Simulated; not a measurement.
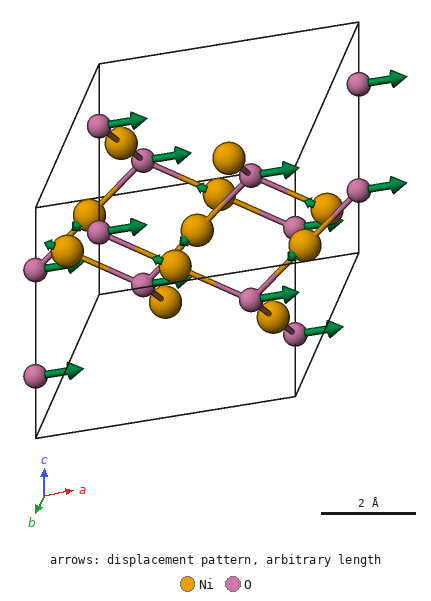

Lattice vibrations of solid Ni3O2 (a generated structure), space group R-3m (No. 166), at the zone centre. The optical levels lie at 148, 161 (×2), 193 (×2), 204, 361, 462, 569 (×2), 662 (×2) cm⁻¹. One mode is drawn. The green arrows are the displacements of the atoms (eigenvector over the root of the mass), of arbitrary overall length and sign. The picture is a ball-and-stick view of the conventional cell (3 times the calculation's cell), seen from a free direction. Lengths and directions refer to the drawn axes.

Level of theory: DFT PBE, scalar-relativistic, plane waves, PAW. Set-up: plane-wave cutoff 420 eV; k-point mesh 12 × 12 × 12; occupations fermi dirac; smearing width 0.15 eV; no spin polarisation.

The frequencies depend somewhat on the k-mesh and the smearing.

**To which level does it belong?**

The level at 662 cm⁻¹. This is the E_u mode (doubly degenerate; one member of the set is drawn), the highest optical level, infrared-active by symmetry. It stretches the shortest Ni–O bonds (1.79 Å); the kinetic energy is shared as O 76 %, Ni 24 %. In this calculation the crystal has no gap, so free carriers would screen its infrared response.

The PBE phonon run behind this took 6.4 min of wall time on 2 threads of AMD EPYC 9R45 (Zen 5), with a peak memory of 4.8 GiB. Launch command: `dft run input.yaml --threads 2 --pin off --max-ram 7168MiB --backend cpu --events-out ev --progress --plain --runs-dir out`. The host was shared with other jobs. The program was a development build.
